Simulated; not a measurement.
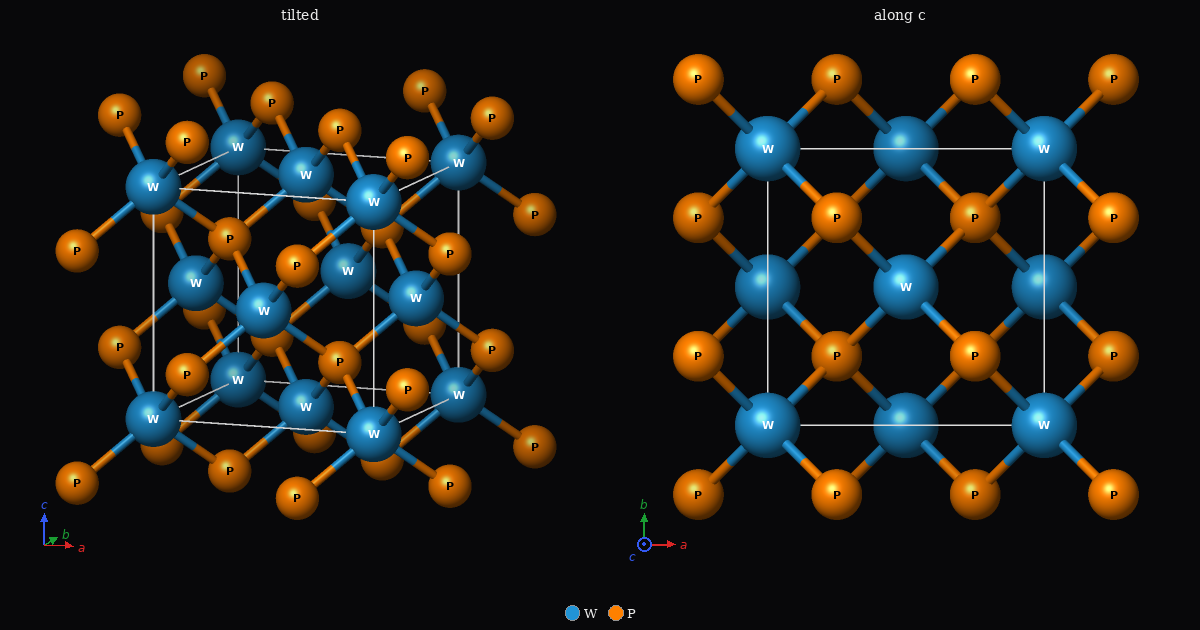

Shown here is a ball-and-stick view of the crystal, taken slightly off an axis and along the c axis. The parallelepiped is the conventional unit cell. Some atoms of the next cells are drawn as well. Cell: a = 5.42 Å, b = 5.42 Å, c = 5.42 Å, α = 90.00°, β = 90.00°, γ = 90.00°.

The structure was taken from a structure type filled with these elements by a generator (whether the compound takes this form wasn't checked). Earlier steps of the study, as a rule a relaxation of our own, may have changed the cell and positions, so they can lie some per cent off the listed ones. It was run through an electronic-structure code as a DFT input.

> Give a description of the structure.

It has the composition PW. The space group is F-43m (No. 216); the lattice is face-centred cubic. The structure is of the kind named zinc blende (sphalerite type). Cell content: 4 P, 4 W, that is 4 formula units. Around each W lie four P in a tetrahedral arrangement at about 2.3 Å. Around each P lie four W in a tetrahedral arrangement at about 2.3 Å. The bonds build a three-dimensional framework.

All computed values are from the program, DFT PBE, scalar-relativistic, plane waves, PAW. Settings: a kinetic-energy cutoff of 420 eV, k-points about 0.17 Å⁻¹ apart, Gaussian smearing of 0.05 eV, no spin polarisation.

> Is the electronic structure metallic or gapped?

A metal: bands cross the Fermi level.

> State the Bader charges by element.

P -0.92 e; W +0.92 e.

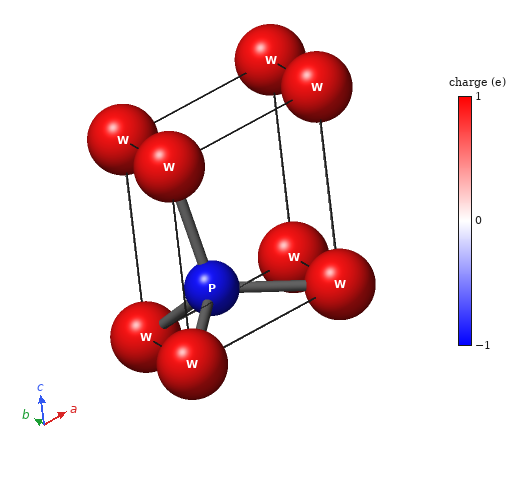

The atoms coloured by those charges. The run's cell of 2 atoms is drawn, so axes and origin can differ from the first picture.

> Is the structure relaxed at this level of theory?

Yes. All forces vanish to within 0.01 eV/Å. The pressure is 0.0 GPa, close to zero.

Cost: the PBE single point behind this (2 atoms in its input) needed 17 s of wall time on 2 threads of Arm Neoverse V2, with a peak memory of 0.36 GiB. Command: `dft run input.yaml --threads 2 --pin off --max-ram 2662MiB --backend cpu --events-out ev --progress --plain --runs-dir out`. The host was shared with other jobs. The program was a development build.
